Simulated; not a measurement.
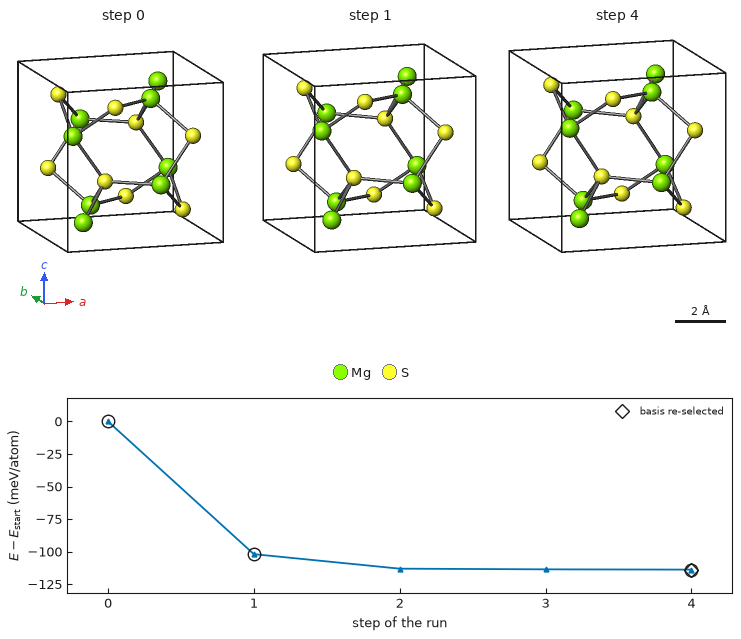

Frames of a relaxation of crystalline MgS (a generated structure, set up in Pa-3) (coarse preliminary run), marked on the history of the run. Style: ball-and-stick. Shown: the cell of the calculation, slightly off an axis.

The calculation used an electronic-structure code, DFT PBE, scalar-relativistic, plane waves, PAW. (plane-wave cutoff 420 eV; k-point mesh 4 × 4 × 4; occupations gaussian; smearing width 0.1 eV; no spin polarisation; cell and atoms relaxed; force threshold 0.04 eV/Å; at most 70 steps)

### What happens along the run?

The largest moves relative to the cell, 0.14 Å, are those of Mg atoms. By element the largest moves are Mg 0.14 Å, S 0.06 Å. The volume changes by +17.6 %, with a = b = c 6.615 → 6.982 Å (+5.5 %). Among the contacts that change: Mg–S 2.375 → 2.521 Å, Mg–S 2.360 → 2.410 Å. Among the angles between lasting bonds that change: S–Mg–S 98.1° → 100.9°. The space group stays Pa-3 (No. 205). The energy falls by 114 meV per atom in 3 accepted moves (4 points after the start). Largest force component: 0.083 eV/Å at the start, 0.019 eV/Å at the end. The pressure goes from 12.38 to 0.04 GPa. The SCF was repeated once at an unchanged geometry on a basis and grid sized afresh for the cell, which shifted the energy by 0.2 meV per atom at most. Energy changes below include the shifts from bases selected anew. From step 0 to 1: Mg atoms move most (0.10 Å), volume +11.4 %, energy −102 meV per atom. From step 1 to 4: Mg atoms move most (0.04 Å), volume +5.6 %, energy −11.9 meV per atom.

Cost: the PBE cell relaxation behind this (16 atoms in its input) needed 1.8 min (wall time) on one thread of Intel Xeon at 2.7 GHz, with a peak memory of 0.64 GiB. Command: `dft run input.yaml --threads 1 --pin off --max-ram 2560MiB --backend cpu --events-out ev --progress --plain --runs-dir out`. The host was shared, and the program was a development build.
